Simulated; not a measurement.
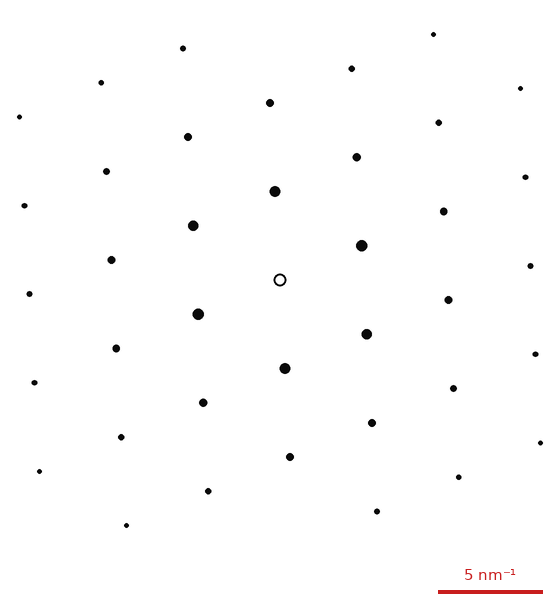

Computed electron diffraction pattern, 100 kV, single scattering only, B = 1 Å².

Phase: W, space group Fm-3m (No. 225), a = 4.050 Å. Structure: the input geometry of an electronic-structure calculation (not necessarily at equilibrium); the starting structure was generated, so it need not be a known form of this composition.

```cif
data_structure
_symmetry_space_group_name_H-M 'Fm-3m'
_symmetry_Int_Tables_number 225
_cell_length_a 4.0504
_cell_length_b 4.0504
_cell_length_c 4.0504
_cell_angle_alpha 90.000
_cell_angle_beta 90.000
_cell_angle_gamma 90.000
_cell_volume 66.45
loop_
_atom_site_label
_atom_site_type_symbol
_atom_site_symmetry_multiplicity
_atom_site_Wyckoff_symbol
_atom_site_fract_x
_atom_site_fract_y
_atom_site_fract_z
_atom_site_occupancy
W1 W 4 a 0.00000 0.00000 0.00000 1
```

> Which low-index zone axis gives this pattern?

The spots form a centred rectangular net with both shortest vectors at d = 2.34 Å, 70.5° apart. They index as -1 1 -1 and -1 1 1, so the zone axis is [110] (or an equivalent direction of <110>).

> Which reflections of this zone are missing, and why?

The lattice centring (F) removes all reflections that break h + k = 2n, h + l = 2n.

> List the strongest reflections.

Strongest reflections with d > 0.80 Å, one of each family (|F|² from tabulated Gaussian fits of the electron scattering factors, times a small damping for the curvature of the Ewald sphere):

| hkl | d (Å) | I (strongest = 100) |
| --- | --- | --- |
| 1 -1 1 | 2.338 | 100 |
| 0 0 2 | 2.025 | 77 |
| 2 -2 0 | 1.432 | 36 |
| 1 -1 3 | 1.221 | 24 |
| 2 -2 2 | 1.169 | 21 |
| 0 0 4 | 1.013 | 13 |

Time and hardware: the calculation behind this took 0.94 s of wall time on 2 threads of Intel Xeon 6975P-C (Granite Rapids). Command: `dft run input.yaml --threads 2 --pin off --max-ram 5120MiB --backend cpu --events-out ev --progress --plain --runs-dir out`. The host was shared, and the program was a development build.
